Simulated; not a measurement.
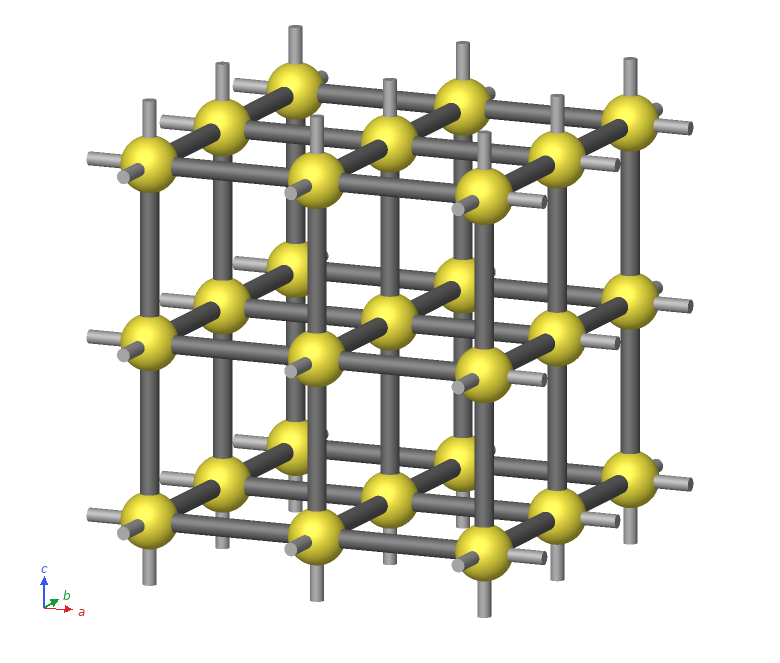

A cut-out of a periodic net derived from a crystal structure. Nodes are coloured by topological kind. Short stubs are edges that leave the cut-out.

Question: What net is this?

Answer: A uninodal 6-connected, three-periodic net. It is the pcu net, known from NaCl, ReO3 and the B-X framework of perovskite.

Question: Give point symbol and coordination sequence.

Answer: 4^12.6^3, sequence 6, 18, 38, 66, 102, 146.

The net was derived as follows. Si (space group Pm-3m, No. 221): the end point of a relaxation with the program, DFT, PBE, plane waves (420 eV) with PAW, scalar-relativistic; the starting structure was generated, so it need not be a known form of this composition. Bonds are taken as Si–Si below 2.8 Å. Atoms with one bond or none are removed and atoms with two bonds are replaced by edges, until no such atom is left. Si is a 6-connected node.

The PBE relaxation behind this took 3.3 s (wall time) on one thread of Intel Xeon Platinum 8259CL (Skylake/Cascade Lake). The host was shared with other jobs. The program was a development build.
